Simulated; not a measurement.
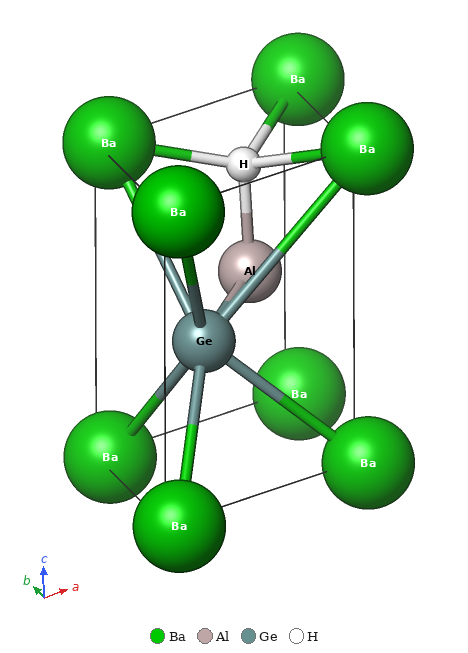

Shown here is a ball-and-stick view of the crystal, taken slightly off an axis. The cell (the run's own, in a reduced setting) is outlined; an atom on or near a face, edge or corner is repeated at each equivalent position.

```
CELL_PARAMETERS angstrom
-4.31018 0.04428 0.15432
-2.11674 -3.89988 0.03191
-0.18526 0.06272 5.41299
ATOMIC_POSITIONS crystal
Ba 0.05390 0.94688 0.99894
Al 0.69040 0.65683 0.52613
Ge 0.32595 0.32838 0.44929
H 0.65392 0.64289 0.87591
```

The numbers come from DFT, PAW plane waves, PBE, using a basis cut at 420 eV, k-points about 0.34 Å⁻¹ apart, Methfessel-Paxton smearing of 0.012 eV, no spin polarisation.

Give the Bader charge of each element.

Ba +1.25 e; Al +1.48 e; Ge -1.96 e; H -0.77 e.

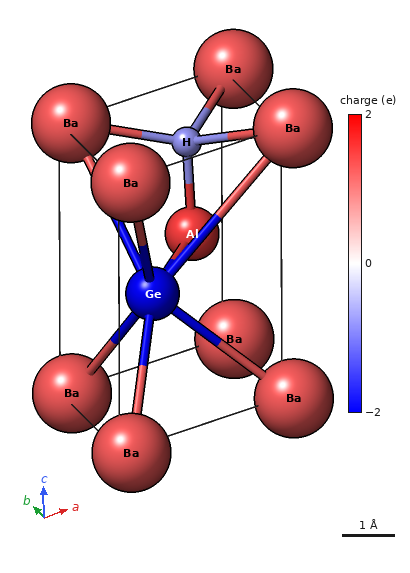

The atoms coloured by those charges.

The model is a generated cell, made by putting these elements into a known structure type (the compound may or may not exist in this form), with the atoms shaken; its atoms and cell weren't optimised. It went into a calculation with the program.

At this level of theory the cell isn't at rest (force components up to 1.0 eV/Å), so its distances can differ from those at equilibrium, the more so the softer the solid.

The run behind this (4 atoms in its input) took 46 s on one thread (processor not recorded). The program was a development build.
